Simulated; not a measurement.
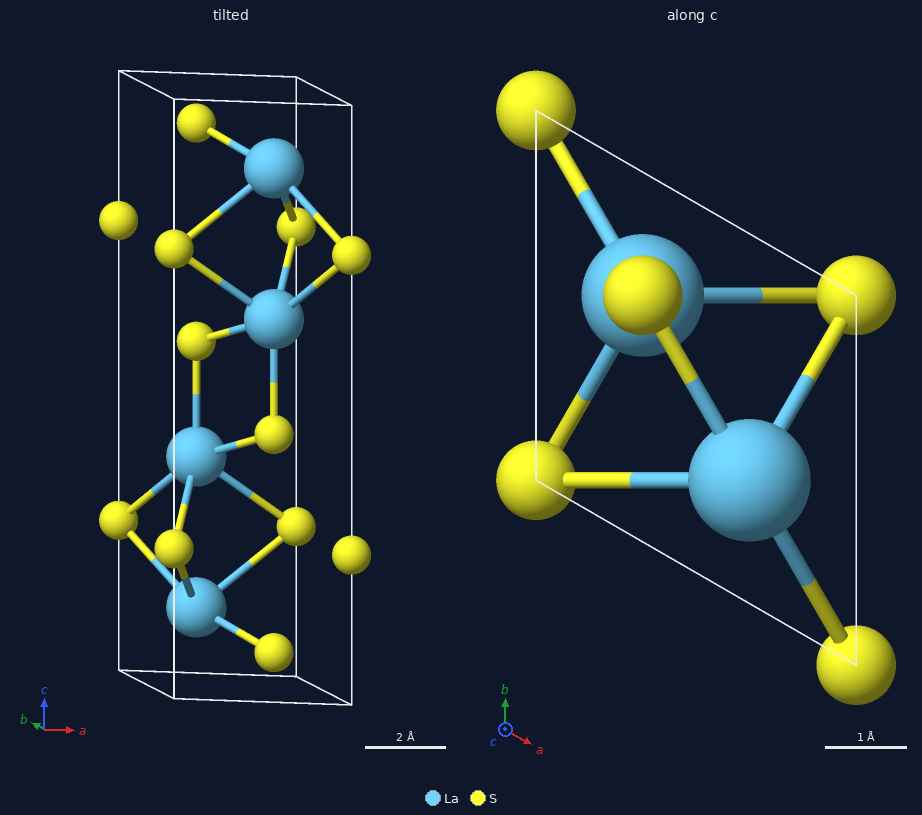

A ball-and-stick rendering, viewed slightly off an axis and along the c axis. Atoms at the boundary of the conventional unit cell (the box) are drawn once for each face, edge or corner they touch. Cell: a = 4.58 Å, b = 4.58 Å, c = 15.31 Å, α = 90.00°, β = 90.00°, γ = 120.00°.

Provenance: a structure type filled with these elements by a generator (whether the compound takes this form wasn't checked). Earlier steps of the study may have refined or changed the cell and positions. A calculation with the program used it as input.

What structure is drawn here?

Answer. Chemical formula La2S3. The structure has P6_3/mmc (No. 194) symmetry and a primitive hexagonal lattice. Counting shared atoms by their share gives 4 La, 6 S, or 10 atoms. La is linked to seven S at about 2.8 to 3.3 Å. S takes two kinds of site: 2b with six La in a distorted trigonal prismatic arrangement at about 3.3 Å; 4f with four La in a tetrahedral arrangement at about 2.8 to 2.9 Å. The bonds build a three-dimensional framework.

Method used: DFT PBE, scalar-relativistic, plane waves, PAW. It ran with E_cut = 420 eV, a 6×6×2 sampling of the Brillouin zone, Gaussian smearing of 0.02 eV, no spin polarisation.

Is it conducting or gapped at this level?

Answer. A semiconductor at this level, with a gap of 2.15 eV, indirect.

Predict the Bader charges.

Answer. La +1.84 e; S -1.31 to -1.18 e.

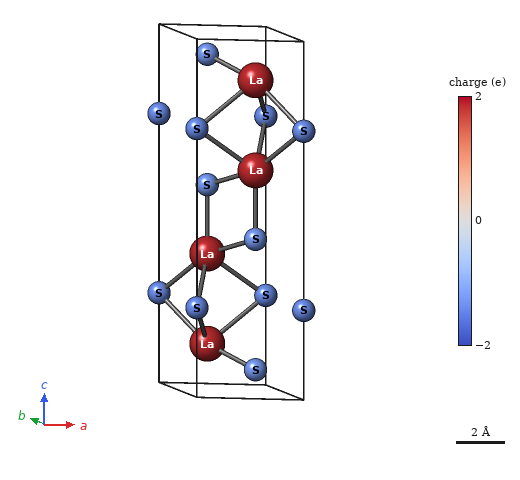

The atoms coloured by those charges. The run's cell of 10 atoms is drawn.

Do the forces and the stress vanish for this geometry?

Answer. Yes. All forces vanish to within 0.01 eV/Å. The pressure is 0.0 GPa, close to zero.

Run time: the PBE single point behind this (10 atoms in its input) needed 2 min of wall time on one thread of Arm Neoverse V2, with a peak memory of 1.3 GiB. Launch command: `dft run input.yaml --threads 1 --pin off --max-ram 2560MiB --backend cpu --events-out ev --progress --plain --runs-dir out`. The host was shared, so the time is rough. The program was a development build.
